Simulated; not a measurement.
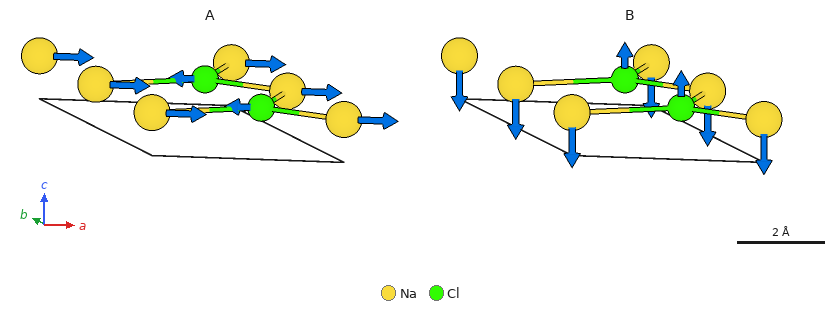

Modes of a free-standing layer of NaCl (a generated structure), space group P-6m2 (No. 187), at the zone centre (one member of each degenerate set). The blue arrows give the relative displacements of the atoms. The picture is a ball-and-stick view of the 1 × 2 repeat of the cell, outlined in the plane, without the vacuum, seen slightly off an axis.

Level of theory: DFT PBE, scalar-relativistic, plane waves, PAW.

Frequencies are those without the non-analytic (LO–TO) term.

**Give the symmetry species and the selection rules of each.**

A is E′, infrared- and Raman-active by symmetry (238 cm⁻¹). B is A₂″, infrared-active by symmetry (120 cm⁻¹).

The PBE phonon run behind this needed 2.4 min of wall time on one thread of Arm Neoverse V2, with a peak memory of 0.95 GiB. The host was shared, so the time is rough. The program was a development build.
